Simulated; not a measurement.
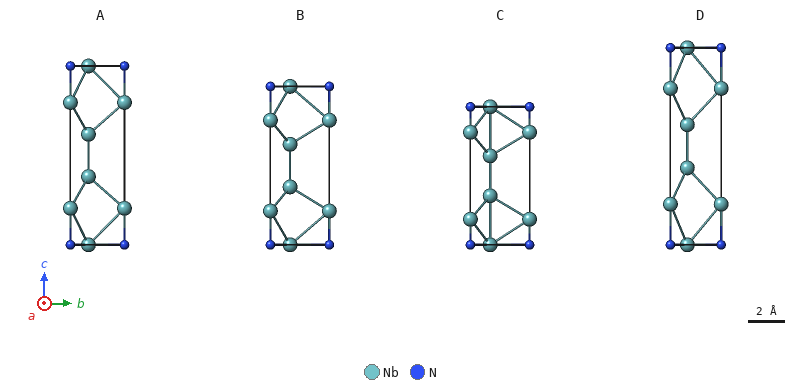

4 geometries from one relaxation of solid Nb5N (a generated structure, set up in P-6m2) (coarse preliminary run), in shuffled order. A ball-and-stick model of the cell of the calculation, seen along the a axis.

Theory: DFT PBE, scalar-relativistic, plane waves, PAW. Set-up: plane-wave cutoff 420 eV; k-point mesh 6 × 6 × 2; occupations gaussian; smearing width 0.1 eV; no spin polarisation; cell and atoms relaxed; force threshold 0.04 eV/Å; at most 70 steps.

**Put them in the order of the run, from the start to the converged end.**

C, B, A, D. They are steps 0, 3, 6, 14, at +3145 meV per atom, +769 meV per atom, +271 meV per atom relative to the last. The largest moves relative to the cell, 0.39 Å, are those of Nb atoms. N stays in place. Cell: a = b 3.892 → 3.339 Å (−14.2 %), c 7.868 → 11.234 Å (+42.8 %). Volume +5.1 %. Near-neighbour distances that change, for instance: Nb–Nb 2.911 → 4.638 Å, Nb–Nb 2.797 → 4.384 Å, N–Nb 1.456 → 2.319 Å, Nb–Nb 2.677 → 3.016 Å. Among the angles between lasting bonds that change: Nb–Nb–Nb 96.1° → 72.4°, Nb–Nb–Nb 120.8° → 137.0°. The space group stays P-6m2 (No. 187). After 11 accepted moves (14 points after the start) the energy has fallen by 3145 meV per atom. Largest force component: 33 eV/Å at the start, 0.02 eV/Å at the end. Pressure: 74.80 GPa at the start and −0.15 GPa at the end. The line search rejected the trial step at point 8 of the run, counted from 0. At 2 points the geometry stayed and the basis and grid were re-selected for the new cell (energy shift of 106 meV per atom at most each time).

Limits of the set-up: the k-point mesh may be coarse for a cell with partly filled bands.

Cost: the PBE cell relaxation behind this (6 atoms in its input) needed 91 s on one thread of Arm Neoverse V1, with a peak memory of 0.35 GiB. Command: `dft run input.yaml --threads 1 --pin off --max-ram 2560MiB --backend cpu --events-out ev --progress --plain --runs-dir out`. The host was shared, and the program was a development build.
